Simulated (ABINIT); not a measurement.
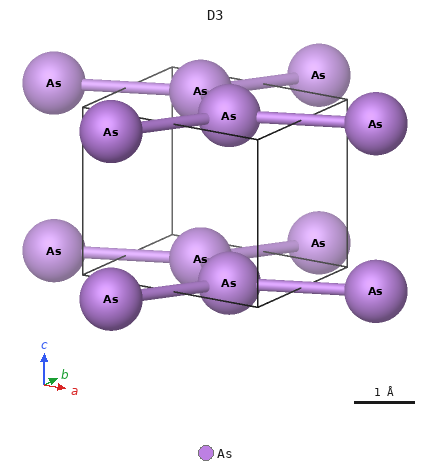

Solid As (a generated structure, set up in P6/mmm), relaxed (cell and atoms) with several dispersion corrections. The picture shows the result with D3. A ball-and-stick model of the cell of the calculation, seen slightly off an axis.

Computed with ABINIT 10.8.3: PBE, JTH PAW PBE v2.0. (plane-wave cutoff 408.2 eV; k-point mesh 7 × 7 × 9; occupations fermi-dirac; smearing width 0.05 eV; no spin polarisation)

| dispersion correction | volume (Å³/atom) | a (Å) | c (Å) |
| --- | --- | --- | --- |
| D3 | 25.045 | 4.511 | 2.842 |
| D2 | ? | ? | ? |
| none | 25.595 | 4.546 | 2.860 |
| D3(BJ) | 24.512 | 4.485 | 2.814 |

### Estimate the missing row from the others, and compare with the calculation.

With D2 the volume falls between D3(BJ) (24.512) and D3 (25.045). The calculation gives 24.590 Å³/atom (a = 4.487 Å, c = 2.820 Å). In order of volume: D3(BJ) < D2 < D3 < none; the spread is 4.4 %.

Whether another phase lies lower wasn't checked.

Wall time of the runs with 2 atoms in the input: PBE cell relaxation, 4.3 min; PBE+D3 cell relaxation, 5.5 min; PBE+D2 cell relaxation, 5.6 min; PBE+D3(BJ) cell relaxation, 6.2 min. They ran on one thread of Intel Xeon Platinum 8488C (Sapphire Rapids). This isn't a like-for-like benchmark. The hosts were shared, so the times are rough.
